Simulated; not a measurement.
## Geometry relaxation, with input and output: Mo2N (part 1 of 2)

The run: geometry relaxation of Mo2N (I4₁/amd, 6 atoms in the cell). Method and program: DFT, PBE, plane-wave PAW, default files, scalar-relativistic, no spin polarisation.

Its volume is 1.06 times that of the source entry. It belongs to a series of runs on one base structure; here: volume scaled by 1.06, ions relaxed. Figures and captions count atoms from 1; the log counts them from 0 in places.

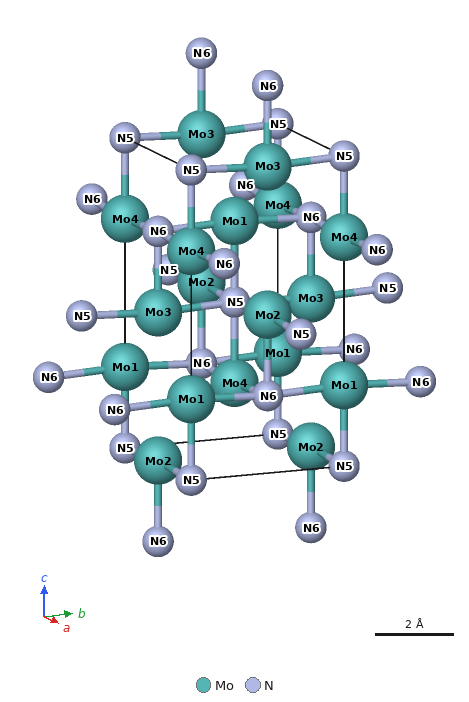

The structure as given in the input (ball-and-stick view of the cell 2 times as large as that of the calculation, set on its symmetry axes, seen slightly off an axis; bonded neighbours outside the cell are drawn too; atoms are numbered from 1 in the order of the input). Near neighbours in the crystal (not all of them lie inside the picture): Mo has 3 N at 2.13 to 2.14 Å; N has 6 Mo at 2.13 to 2.14 Å.

**Key numbers**

```json
{"quantity": "outcome", "value": "converged"}
{"quantity": "space group (tolerance 0.01 Å)", "value": "I4₁/amd (141)"}
{"quantity": "electrons treated", "value": "66"}
{"quantity": "free energy", "value": "−20593.6728 eV"}
{"quantity": "Fermi energy", "value": "20.065 eV"}
{"quantity": "pressure", "value": "−7.86 GPa"}
{"quantity": "final volume", "value": "74.79 Å³"}
{"quantity": "field gradient V_zz (10²¹ V/m²)", "value": "Mo −4.62, Mo −4.62, Mo −4.62, Mo −4.62, N 1.05, N 1.05"}
{"quantity": "largest force (length of the vector) at the end", "value": "0.002 eV/Å"}
{"quantity": "final cell", "value": "a = 5.080 Å, b = 5.080 Å, c = 5.080 Å, α = 130.14°, β = 130.14°, γ = 73.18°"}
{"quantity": "hardware", "value": "1 thread of Intel Xeon (Granite Rapids), 64 GiB of memory available, shared host"}
{"quantity": "wall time", "value": "1.9 min"}
{"quantity": "peak memory", "value": "1.2 GiB"}
```

The program warns: the field gradients leave out spin–orbit coupling; the SCF threshold is looser than advised for the printed stress. The cell is under a tension of 7.9 GPa at this level, so it is not at its volume of zero pressure.

**Input**
```yaml
crystal:
  lattice:
    - [-2.1411869271, 2.1411869271, 4.0784512897]
    - [2.1411869271, -2.1411869271, 4.0784512897]
    - [2.1411869271, 2.1411869271, -4.0784512897]
  atoms:
    - { symbol: Mo, position: [0.2610321921, 0.2610321921, 0.0] }
    - { symbol: Mo, position: [0.0110321921, 0.5110321921, 0.5] }
    - { symbol: Mo, position: [0.4889678079, 0.9889678079, 0.5] }
    - { symbol: Mo, position: [0.7389678079, 0.7389678079, 0.0] }
    - { symbol: "N", position: [0.0, 0.0, 0.0] }
    - { symbol: "N", position: [0.75, 0.25, 0.5] }
kpoints:
  mp_grid: { grid: [16, 16, 16] }
scf:
  occupations: { method: fermi_dirac, width: 0.05 }
hamiltonian:
  xc: pbe
  pseudopotentials: { kind: paw }
output:
  forces: true
  stress: true
  populations: true
  efg:
    quadrupole_moments_barn: { Mo: -0.022, "N": 0.02044 }
    contact_densities: true
  write_density: true
  write_potential: true
  elf: true
  volumetric_format: npy
relax:
  f_tol: 0.02
  max_steps: 60
```

Command:
```bash
dft run input.yaml --threads 1 --pin off --max-ram 3072MiB --backend cpu --events-out ev --progress --plain --runs-dir out
```

**What the program printed**
```
Warning: output.stress: scf.convergence.dr2_threshold = 1e-7 eV (the SCF's general default) is looser than the 6e-10 eV advised for a printed stress (1e-10 eV for each atom of the cell: 6). What an SCF threshold leaves in a stress goes as its square root, and in the free energy as the threshold itself, and one threshold admits the most on a small cell: of the crystals measured, under no hybrid functional and no lock of the moments, on runs that ended without the residual-converged pass, on stresses that held no estimate of that error, the worst erred by over 100 MPa in a component at 1e-7 eV an atom and by under 5 at 1e-10. Every solve of this run answers to scf.convergence.dr2_threshold, and the tensor of one is reported: a single SCF on the reported geometry and on this run's grids (its basis.xc_grid and basis.ecutrho_ratio typed), with scf.convergence.dr2_threshold at 6e-10 eV or tighter, prints it and tightens no other solve. Else set scf.convergence.dr2_threshold to 6e-10 eV or tighter. The threshold is an SCF's pass mark: one that does not reach it within its budget of iterations ends unconverged, or closes short of it on a stop that the run arms, and scf.convergence.dr2_threshold's page says what that costs each kind of run
Mo: output.efg is read without spin–orbit coupling, which moves field gradients at and beside such atoms by some per cent and up to a factor of two; PAW files take it under magnetization.noncollinear and magnetization.spin_orbit
Engine: dft, x86_64-unknown-linux-gnu
Pseudopotentials: kind: paw
Pseudopotential: Mo, paw, valence charge 14, recommended cutoff 420 eV (normal), Mo.paw
Pseudopotential: N, paw, valence charge 5, recommended cutoff 420 eV (normal), N.paw
Functional definition: PBE
  parameter kappa = 0.804
  parameter beta = 0.06672455060314922
  exchange = pbe_x(kappa = kappa, mu = beta*pi^2/3)
  correlation = pbe_c(beta = beta)
Crystal: 6 atoms, lattice volume = 74.794 Å³
Basis set: ecut = 420 eV, 1461 PW (Γ), exchange–correlation on 72×72×72 points (8 copies of the dense FFT grid, shifted against one another)
Bands: 40, of which v1, the nominal top of the filled ones, is band 33 counted from 1 (32 counted from 0)
Symmetry: 16 space group operations
Space group: I41/amd (ITA 141), of the structure as read, at distance tolerance 4.2e-5 Å
k-points: 349 of 4096
Non-local potential: Mo, projectors of the file, l = 0: 3, l = 1: 2, l = 2: 2, l = 3: 1
Non-local potential: N, projectors of the file, l = 0: 2, l = 1: 2, l = 2: 1
PAW form: soft (Blöchl's): semilocal exchange-correlation on the pseudo side does not see the compensation charge
PAW one-centre angular grid: Mo, 590 points (default); XC on 64 Gauss nodes
PAW one-centre angular grid: N, 110 points (default); XC on 64 Gauss nodes
Initial density: superposition of atomic densities (neutral atoms: chi_scale 0, normalization atom), corrected by the library's trained network
Initial wavefunctions: pseudopotential atomic-orbital guess
Functional: x = pbe(κ = 0.804, μ = 0.2195149727645171), c = pbe(β = 0.06672455060314922)
SCF iter   1: F=—  HF=-20593.660023 eV  |F-HF|=—  |Δ(HF+E_count)|=         —  Δρ=4.72e-3  dr2=6.97e-3  ethr=1.77e-3  ⟨swp⟩=5.7  Hψ=49446  notcnv=0
preconditioner: auto → Kerker (q_TF=auto, 2.672 Å⁻¹)  [metal: Δε(μ)=0.002 eV  Ē_g=6.770 eV  σ=0.050 eV  W_gap=0.01  n_scr=22 (ndim 8)  ℏωp=25.0 eV  f_vac=0.000  D(μ)=4.71/eV (n_scr^D=60)]
SCF iter   2: F=—  HF=-20593.662562 eV  |F-HF|=—  |Δ(HF+E_count)|=   2.54e-3  Δρ=2.69e-3  dr2=2.10e-3  ethr=1.06e-5  ⟨swp⟩=2.1  Hψ=22529  notcnv=0
SCF iter   3: F=—  HF=-20593.663590 eV  |F-HF|=—  |Δ(HF+E_count)|=   1.03e-3  Δρ=3.64e-4  dr2=8.02e-5  ethr=3.18e-6  ⟨swp⟩=2.4  Hψ=23325  notcnv=0
iter 4 did not close the SCF: its close was put off for the readings that it lacked (scf_convergence_deferred on its scf_iter line)
SCF iter   4: F=-20593.663592 eV  HF=-20593.663592 eV  |F-HF|=2.50e-7  |Δ(HF+E_count)|=   2.24e-6  Δρ=9.63e-5  dr2=4.75e-6  ethr=1.22e-7  ⟨swp⟩=2.2  Hψ=17478  notcnv=0
iter 5 did not close the SCF: its close was put off for the readings that it lacked (scf_convergence_deferred on its scf_iter line)
SCF iter   5: F=-20593.663592 eV  HF=-20593.663592 eV  |F-HF|=3.37e-9  |Δ(HF+E_count)|=   5.77e-7  Δρ=1.48e-5  dr2=1.05e-7  ethr=7.20e-9  ⟨swp⟩=2.2  Hψ=19614  notcnv=0
SCF iter   6: F=-20593.663592 eV  HF=-20593.663592 eV  |F-HF|=7.79e-10  |Δ(HF+E_count)|=   3.70e-8  Δρ=2.58e-6  dr2=3.98e-9  ethr=1.59e-10  ⟨swp⟩=5.5  Hψ=82303  notcnv=0
SCF 1 converged in 6 iterations: F = -20593.663592 eV  dr2 = 3.98e-9
  greatest PAW one-centre occupation: 0.998 electrons in one spin orbital (limit 2), on the Mo atom at site 3 (counted from 0), in its partial waves of l = 0
relax step   1: F+E_penalty+E_count = -20593.66359242 eV  Δ(F+E_penalty+E_count) = +0.000e0 eV  max|allowed force component| = 2.428e-1 eV/Å  Δτ_max = 0.0000 Å  (6 SCF iters, dr2 threshold 1.00e-5 eV, accepted)
Initial density: handed on by an earlier stage of this run
Initial wavefunctions: those handed on with the density
iter 1 solved again at ethr=2.41e-6 eV; its pass at ethr=3.10e-3 eV (dr2=1.59e-3 eV) is discarded
SCF iter   1: F=—  HF=-20593.672188 eV  |F-HF|=—  |Δ(HF+E_count)|=         —  Δρ=2.27e-3  dr2=1.58e-3  ethr=2.41e-6  ⟨swp⟩=2.0  Hψ=42499  notcnv=0
preconditioner: auto → Kerker (q_TF=auto, 2.672 Å⁻¹)  [metal: Δε(μ)=0.007 eV  Ē_g=6.803 eV  σ=0.050 eV  W_gap=0.03  n_scr=22 (ndim 8)  ℏωp=25.0 eV  f_vac=0.000  D(μ)=4.63/eV (n_scr^D=44)]
SCF iter   2: F=—  HF=-20593.672117 eV  |F-HF|=—  |Δ(HF+E_count)|=   7.09e-5  Δρ=1.28e-3  dr2=4.64e-4  ethr=2.40e-6  ⟨swp⟩=1.0  Hψ=13964  notcnv=0
SCF iter   3: F=—  HF=-20593.672120 eV  |F-HF|=—  |Δ(HF+E_count)|=   3.20e-6  Δρ=1.99e-4  dr2=2.07e-5  ethr=7.04e-7  ⟨swp⟩=1.8  Hψ=20725  notcnv=0
iter 4 did not close the SCF: its close was put off for the readings that it lacked (scf_convergence_deferred on its scf_iter line)
SCF iter   4: F=-20593.672120 eV  HF=-20593.672120 eV  |F-HF|=1.14e-7  |Δ(HF+E_count)|=   5.87e-8  Δρ=4.66e-5  dr2=9.60e-7  ethr=3.14e-8  ⟨swp⟩=2.0  Hψ=17613  notcnv=0
iter 5 did not close the SCF: its close was put off for the readings that it lacked (scf_convergence_deferred on its scf_iter line)
SCF iter   5: F=-20593.672120 eV  HF=-20593.672120 eV  |F-HF|=2.48e-8  |Δ(HF+E_count)|=   9.29e-8  Δρ=7.43e-6  dr2=4.88e-8  ethr=1.45e-9  ⟨swp⟩=2.3  Hψ=19192  notcnv=0
SCF iter   6: F=-20593.672120 eV  HF=-20593.672120 eV  |F-HF|=2.61e-9  |Δ(HF+E_count)|=   1.28e-8  Δρ=1.92e-6  dr2=4.10e-9  ethr=7.40e-11  ⟨swp⟩=5.5  Hψ=81489  notcnv=0
SCF 2 converged in 6 iterations: F = -20593.672120 eV  dr2 = 4.10e-9
relax step   2: F+E_penalty+E_count = -20593.67212019 eV  Δ(F+E_penalty+E_count) = -8.528e-3 eV  max|allowed force component| = 6.351e-2 eV/Å  Δτ_max = 0.0140 Å  (6 SCF iters, dr2 threshold 3.68e-6 eV, accepted)
SCF iter   1: F=—  HF=-20593.672771 eV  |F-HF|=—  |Δ(HF+E_count)|=         —  Δρ=7.91e-4  dr2=1.92e-4  ethr=2.92e-6  ⟨swp⟩=2.2  Hψ=27979  notcnv=0
preconditioner: auto → Kerker (q_TF=auto, 2.672 Å⁻¹)  [metal: Δε(μ)=0.005 eV  Ē_g=6.810 eV  σ=0.050 eV  W_gap=0.02  n_scr=22 (ndim 8)  ℏωp=25.0 eV  f_vac=0.000  D(μ)=4.58/eV (n_scr^D=44)]
SCF iter   2: F=—  HF=-20593.672764 eV  |F-HF|=—  |Δ(HF+E_count)|=   6.81e-6  Δρ=4.46e-4  dr2=5.89e-5  ethr=2.91e-7  ⟨swp⟩=1.0  Hψ=16754  notcnv=0
SCF iter   3: F=—  HF=-20593.672760 eV  |F-HF|=—  |Δ(HF+E_count)|=   3.66e-6  Δρ=5.69e-5  dr2=1.35e-6  ethr=8.92e-8  ⟨swp⟩=2.3  Hψ=23353  notcnv=0
iter 4 did not close the SCF: its close was put off for the readings that it lacked (scf_convergence_deferred on its scf_iter line)
SCF iter   4: F=-20593.672760 eV  HF=-20593.672760 eV  |F-HF|=8.72e-9  |Δ(HF+E_count)|=   2.05e-7  Δρ=1.23e-5  dr2=7.11e-8  ethr=2.04e-9  ⟨swp⟩=2.1  Hψ=25512  notcnv=0
iter 5 did not close the SCF: its close was put off for the readings that it lacked (scf_convergence_deferred on its scf_iter line)
SCF iter   5: F=-20593.672760 eV  HF=-20593.672760 eV  |F-HF|=2.31e-9  |Δ(HF+E_count)|=   5.41e-9  Δρ=1.90e-6  dr2=4.07e-9  ethr=1.08e-10  ⟨swp⟩=2.0  Hψ=17097  notcnv=0
SCF iter   6: F=-20593.672760 eV  HF=-20593.672760 eV  |F-HF|=9.82e-11  |Δ(HF+E_count)|=   1.00e-9  Δρ=4.82e-7  dr2=2.21e-10  ethr=6.17e-12  ⟨swp⟩=5.0  Hψ=73086  notcnv=0
SCF 3 converged in 6 iterations: F = -20593.672760 eV  dr2 = 2.21e-10
relax step   3: F+E_penalty+E_count = -20593.67276030 eV  Δ(F+E_penalty+E_count) = -6.401e-4 eV  max|allowed force component| = 2.286e-3 eV/Å  Δτ_max = 0.0049 Å  (6 SCF iters, accepted)
```

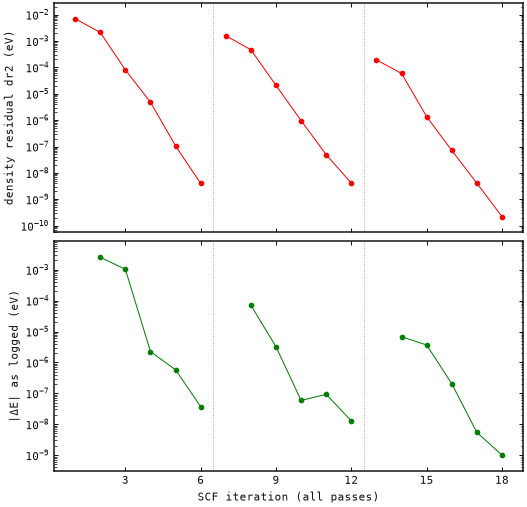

Convergence of the self-consistent field: density residual dr2 and size of the energy change against the SCF iteration. The dotted lines part the SCF passes of the relaxation: geometry steps, rejected trials and re-solves on a re-selected basis. The passes take 6, 6 and 6 iterations.

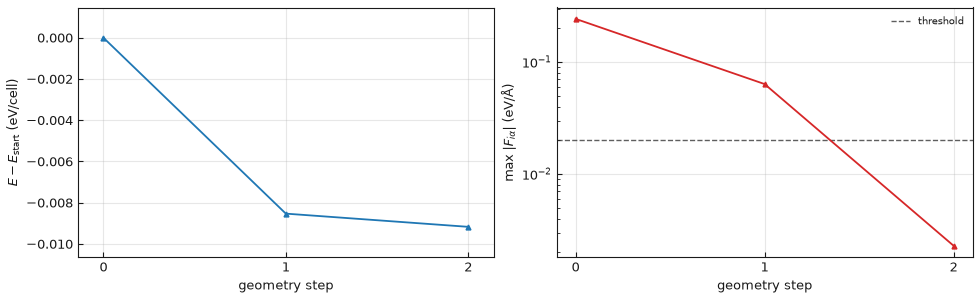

Progress of the relaxation, step by step (the first geometry is step 0 here and step 1 in the log).

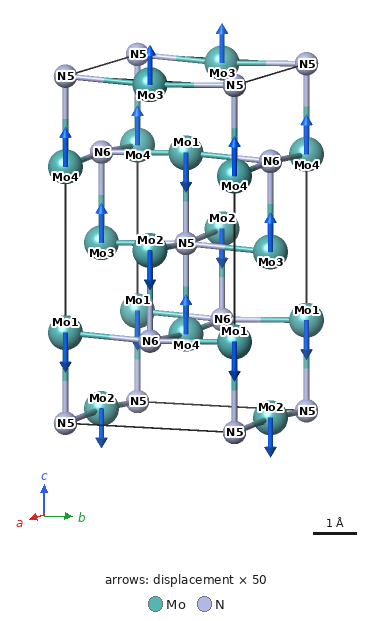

The starting structure with the displacements as blue arrows, magnified 50 times (ball-and-stick view of the cell 2 times as large as that of the calculation, set on its symmetry axes, seen slightly off an axis). The largest moves, 0.019 Å, are those of Mo1, Mo2, Mo3 and Mo4. N stays in place. The lattice vectors keep their values. Among the contacts that change: Mo1–N5 2.129 → 2.110 Å. The space group stays I4_1/amd (No. 141). Over 2 geometry steps the energy falls by 9.2 meV per cell of the calculation. Largest force component: 0.24 eV/Å at the start, 0.0023 eV/Å at the end. (Atoms are counted from 1 in the order of the input.)

```
NSCF: frozen V_eff on 349 k-points
the search or the solves at the SCF's close seem to have found levels that the self-consistency loop had missed (the run counts 1). By its estimate they hold under 1e-12 electrons; where the run keeps them, the occupations were computed again with them
SCF converged after 6 iterations
Free energy (F): -20593.672760 eV
Harris-Foulkes:  -20593.672760 eV  (|F-HF|=9.82e-11)
Internal energy: -20593.635492 eV  (E = F + TS)
E sigma→0 (E₀):  -20593.654126 eV
Entropy (-TS):   -0.037268 eV (-6.211 meV/atom)
Fermi energy:    20.064997 eV
--- Per-component energies (eV) ---
  E_band       = -213.570719
  E_kinetic    = 2023.695131
  E_local      = -3532.465934  (includes V_loc(G=0)·N_el)
  E_nonlocal   = 660.263462
  E_hartree    = 1157.418034
  E_xc         = -853.278654
  E_vxc        = -1067.945004  (∫ρ·V_xc dr)
  E_paw        = -13058.327281  (= ΣΔE_a)
  E_vpaw       = -611.954623  (= ΣTr[D̂ρ^β])
  E_aug_tail   = 0.000401  (compensation charges beyond the density's cutoff)
  E_ewald      = -6990.940650
  E_smearing   = -0.037268  (= −TS)
  E_closure    = 0.000000  (closes the sum)
  Σ components = -20593.672760   (vs F -20593.672760, Δ=0.00e0)
--- Forces (eV/Å), atoms counted from 1 ---
  atom   1  Mo     0.00000000     0.00000000    -0.00228557
  atom   2  Mo     0.00000000     0.00000000    -0.00228557
  atom   3  Mo     0.00000000    -0.00000000     0.00228557
  atom   4  Mo     0.00000000     0.00000000     0.00228557
  atom   5  N      0.00000000    -0.00000000     0.00000000
  atom   6  N      0.00000000    -0.00000000     0.00000000
  max |Σ_I F_I| component: 9.11e-18 eV/Å
```
